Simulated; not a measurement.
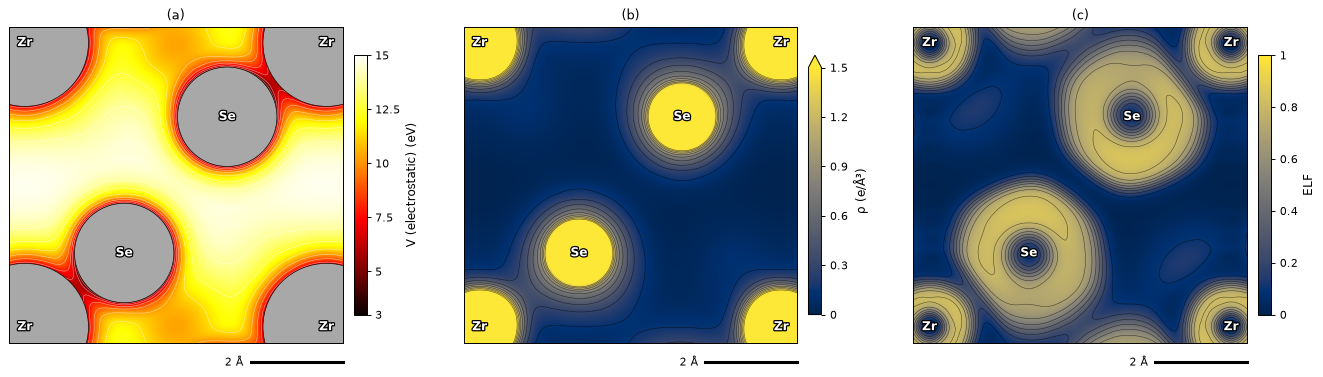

The picture shows: ZrSe2. (a) electrostatic potential energy of an electron; (b) valence electron density; (c) ELF on the (010) plane of the conventional cell. Grey discs cover the atomic cores in the potential map.

Space group C2/m; started from the 1T (CdI2) bulk prototype, which need not be the ambient phase; changed on purpose from its base cell (uniaxial x strain -5.0%); computed pressure about 4 GPa in this cell.

Method: DFT, r2SCAN, plane waves, PAW.

The density is the valence pseudo-density of a PAW calculation; it isn't the true density close to the nuclei.

### What does the map show?

- The section cuts through Zr and Se sites.
- Between the atoms the lowest density in this plane is 0.01 e/Å³.
- The features right at Zr lie inside the PAW spheres, where the map follows smoothed inner orbitals and isn't to be read closely.
- Outside the cores the potential energy rises away from the atoms and is highest about 2.6 Å from the nearest atoms; its zero is arbitrary.

Timing: the r2SCAN single point behind this (3 atoms in its input) took 25 s on 4 threads of Intel Xeon at 2.5 GHz (Skylake/Cascade Lake), with a peak memory of 0.77 GiB. The host was shared, and the program was a development build.
